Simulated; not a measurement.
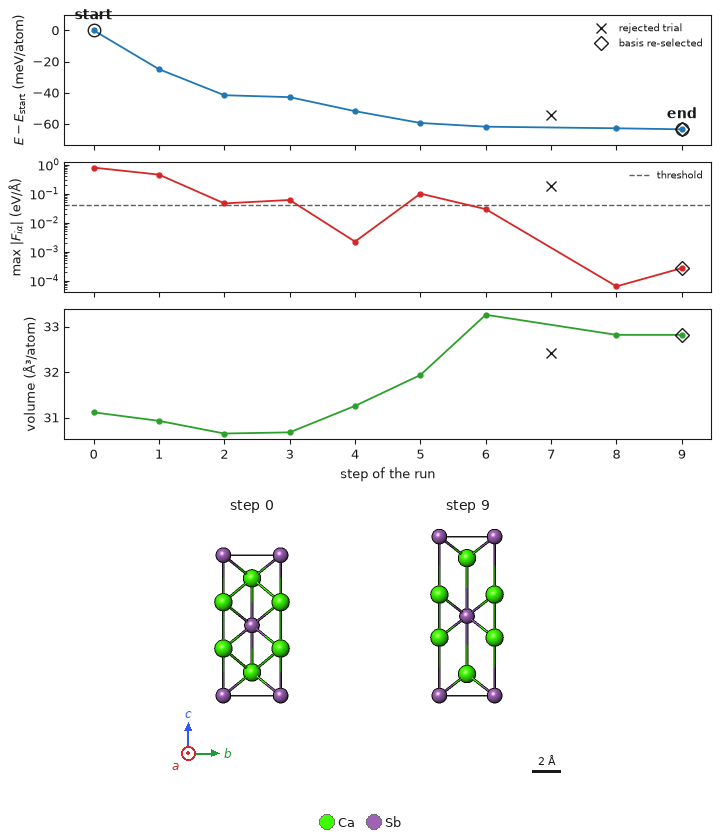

First and last geometry of a relaxation of a crystal of Ca2Sb (built on the MoSi2 (C11b)_139 type) (coarse preliminary run), with the history of the run. Style: ball-and-stick. Shown: the conventional cell (2 times the calculation's cell), along the a axis. Lengths and directions refer to the drawn axes.

Case: MoSi2 (C11b) type (I4/mmm, No. 139).

These are results of DFT PBE, scalar-relativistic, plane waves, PAW, not measurements.

Input file:
```yaml
crystal:
  lattice:
    - [-2.1188734883, 2.1188734883, 5.1978615261]
    - [2.1188734883, -2.1188734883, 5.1978615261]
    - [2.1188734883, 2.1188734883, -5.1978615261]
  atoms:
    - { symbol: Ca, position: [0.665, 0.665, 0.0] }
    - { symbol: Ca, position: [0.335, 0.335, 0.0] }
    - { symbol: Sb, position: [0.0, 0.0, 0.0] }
basis:
  ecutwfc: 420
kpoints:
  mp_grid: { grid: [6, 6, 6] }
hamiltonian:
  xc: pbe
scf:
  occupations: { method: gaussian, width: 0.1 }
  lower_state_search: "off"
output:
  forces: true
  stress: true
  eigenvalues: true
relax:
  adjacent_minimum: "off"
  f_tol: 0.04
  max_steps: 70
  cell: { stress_tol: 0.4 }
```

Command:
```bash
dft run input.yaml --threads 1 --pin off --max-ram 2560MiB --backend cpu --events-out ev --progress --plain --runs-dir out
```

> Read the history and describe the run.

It converged. After 7 accepted moves (9 points after the start) the energy has fallen by 63.4 meV per atom. The largest force component goes from 0.8 to 0.00027 eV/Å. The pressure goes from −0.29 to 0.11 GPa. The line search rejected the trial step at point 7 of the run, counted from 0. At 1 point the geometry stayed and the basis and grid were re-selected for the new cell (energy shift of 0.7 meV per atom at most each time). The largest moves relative to the cell, 0.35 Å, are those of Ca1 and Ca2. Ca2 goes along +c. Sb stays in place. The volume changes by +5.5 %, with a = b 4.238 → 4.090 Å (−3.5 %), c 10.396 → 11.772 Å (+13.2 %). Among the contacts that change: Ca1–Sb3 3.483 → 4.292 Å, Ca1–Ca2 3.479 → 3.955 Å, Ca1–Ca2 (another image) 3.431 → 3.188 Å, Ca1–Sb3 (another image) 3.453 → 3.302 Å. The space group stays I4/mmm (No. 139).

```
step  E − E(0), meV/atom  largest force component, eV/Å  pressure, GPa  volume, Å³/atom                      note
   0                0.00                         0.7972          -0.29           31.115                          
   1              -24.89                         0.4569          -0.40           30.928                          
   2              -41.58                         0.0466           0.10           30.649                          
   3              -42.82                         0.0610           0.18           30.675                          
   4              -51.81                         0.0022           0.34           31.256                          
   5              -59.37                         0.1011           0.36           31.935                          
   6              -61.75                         0.0295          -0.49           33.259                          
   7              -54.22                         0.1925           1.31           32.411                  rejected
   8              -62.78                         0.0001           0.06           32.817                          
   9              -63.44                         0.0003           0.11           32.817  same geometry, new basis
```

Timing: the PBE cell relaxation behind this (3 atoms in its input) took 48 s of wall time on one thread of AMD EPYC 7R43 (Zen 3), with a peak memory of 0.44 GiB. The host was shared, so the time is rough. The program was a development build.
